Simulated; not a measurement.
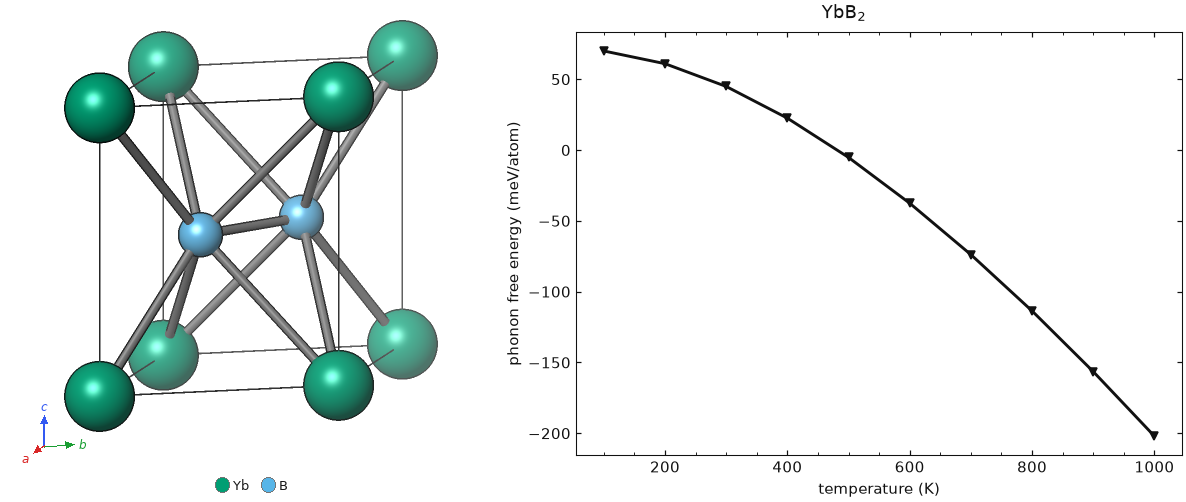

Plotted: phonon free energy against temperature for YbB₂, space group P6/mmm (No. 191) (cell built by us, not taken from a database). The conventional cell is drawn beside the plot.

Structure:
```
Yb B
1.0
     3.20129    0.00000    0.00000
    -1.60064    2.77239    0.00000
     0.00000    0.00000    3.78805
Yb B
1 2
Direct
  0.00000 0.00000 0.00000
  0.33333 0.66667 0.50000
  0.66667 0.33333 0.50000
```

Calculation: plane-wave density functional theory, PAW datasets, Gaussian smearing 0.15 eV: harmonic lattice thermodynamics at fixed volume from displacements in the supercell given; kB is Boltzmann's constant. Level: PBEsol, no spin polarisation.

- PAW set: soft_2
- wave cutoff: 420 eV
- k mesh of unit cell: 12×12×10
- supercell: (3, 3, 2)

From this curve and the settings, what does the calculation give for the phonon entropy and phonon heat capacity at the same points?

The phonon entropy rises from 0.610 kB/atom at temperature 100 K to 5.442 kB/atom at 1000 K. The phonon heat capacity rises from 0.880 kB/atom at temperature 100 K to 2.904 kB/atom at 1000 K.

```
temperature (K)  phonon entropy (kB/atom)  phonon heat capacity (kB/atom)
            100                     0.610                           0.880
            200                     1.465                           1.662
            300                     2.250                           2.196
            400                     2.926                           2.487
            500                     3.500                           2.650
            600                     3.992                           2.748
            700                     4.421                           2.811
            800                     4.799                           2.853
            900                     5.137                           2.883
           1000                     5.442                           2.904
```

Note: a metal or a gap under 0.1 eV, low and unstable modes depend on mesh and smearing.

Time and hardware: the PBEsol phonon run behind this needed 3.2 min (wall time) on 4 threads of AMD EPYC 9R45 (Zen 5), with a peak memory of 6.7 GiB. Command: `dft run input.yaml --threads 4 --pin off --max-ram 8192MiB --backend cpu --events-out ev --progress --plain --runs-dir out`. The host was shared, so the time is rough. The program was a development build.
